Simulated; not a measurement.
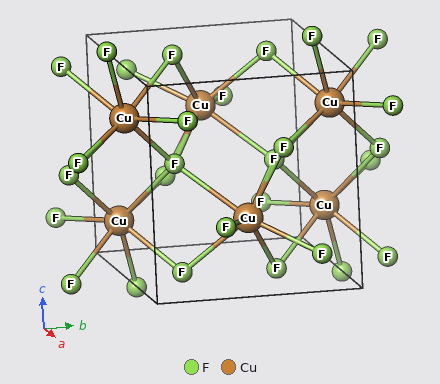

This ball-and-stick model is shown slightly off an axis. The lines enclose the simulation cell; boundary atoms appear with their images. Some atoms of the next cells are drawn as well.

```xyz
12
Lattice="5.1725 0.0000 0.0000 0.0000 5.2348 0.0000 -0.8587 0.0000 5.2732" Properties=species:S:1:pos:R:3 pbc="T T T"
F     0.0661    1.7364    1.8177
F     4.6770    4.3538    0.8189
F     4.2477    3.4984    3.4555
F    -0.3633    0.8810    4.4542
F     1.9140    3.9622    2.5269
F     2.8291    1.3448    0.1097
F     2.3997    1.2726    2.7463
F     1.4847    3.8900    5.1635
Cu    1.2456    0.2068    1.0984
Cu    3.4975    2.8242    1.5382
Cu    3.0681    5.0280    4.1748
Cu    0.8163    2.4106    3.7350
```

All computed values are from DFT, PAW plane waves, LDA+U. Settings: wavefunction cutoff 420 eV, a 5×5×5 grid in reciprocal space, Fermi-Dirac smearing of 0.071 eV, U_eff = 1.38 eV on Cu d, no spin polarisation. The pressure of the cell is -16 GPa.

Give the Bader charge of each element.

Answer. Cu +1.26 e; F -0.65 to -0.61 e.

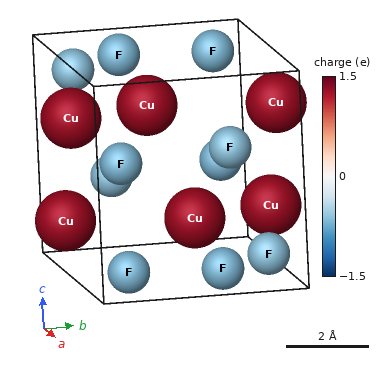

The atoms coloured by those charges.

The geometry is that of a generated cell, made by putting these elements into a known structure type (the compound may or may not exist in this form), without relaxation. A calculation with the program used it as input.

At this level of theory the cell isn't at rest (stretched, at -16 GPa), so its distances can differ from those at equilibrium, the more so the softer the solid.

The run behind this (12 atoms in its input) took 83 s of wall time on one thread (processor not recorded). The program was a development build.
